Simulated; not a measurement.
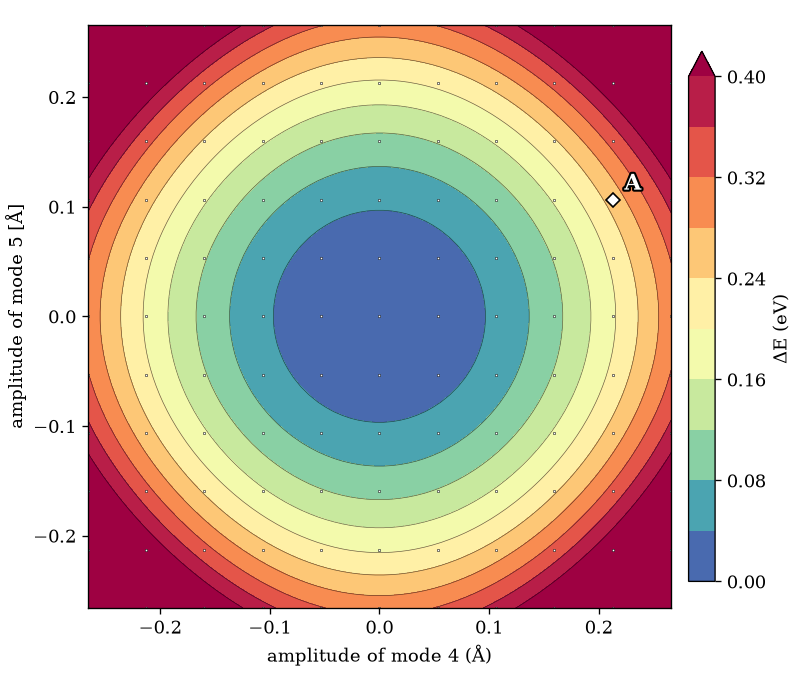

YbPd (Pm-3m, No. 221; 2 atoms in the cell). 
- The energy is mapped over two normal modes frozen in (zone-centre modes of the 2-atom cell of this scan).
- The first coordinate is: amplitude of mode 4 (116 cm⁻¹), largest displacement; the second: amplitude of mode 5 (116 cm⁻¹), largest displacement.
- Nothing is relaxed (the cell and all other modes fixed).
- Grid: 11 × 11 points; 21 points were computed and 100 follow by symmetry.
- Points are written as (first, second).
- Energies: eV per cell, counted from the lowest grid point.
- All numbers below come from DFT PBEsol, scalar-relativistic, plane waves, PAW. Settings: cutoff 420 eV, k-mesh 14×14×14, gaussian smearing 0.15 eV, no spin polarisation.

The picture shows filled contours, dots at the grid points, one colour for all values above the top of the scale, the point A. Between grid points the surface is interpolated.

Which way does the force act at A, and how strong is it?

Answer. A, at (0.213 Å, 0.106 Å), is not a stationary point. The computed force is 2 eV for each Å towards smaller values of the first coordinate and 1.2 eV for each Å towards smaller values of the second coordinate.

Timing: the run behind this (2 atoms in its input) took 14 min (wall time) on 2 threads of Arm Neoverse V1. The command was `dft run input.yaml --threads 2 --pin off --max-ram 5120MiB --backend cpu --events-out ev --progress --plain --runs-dir out`. The host was shared, and the program was a development build.
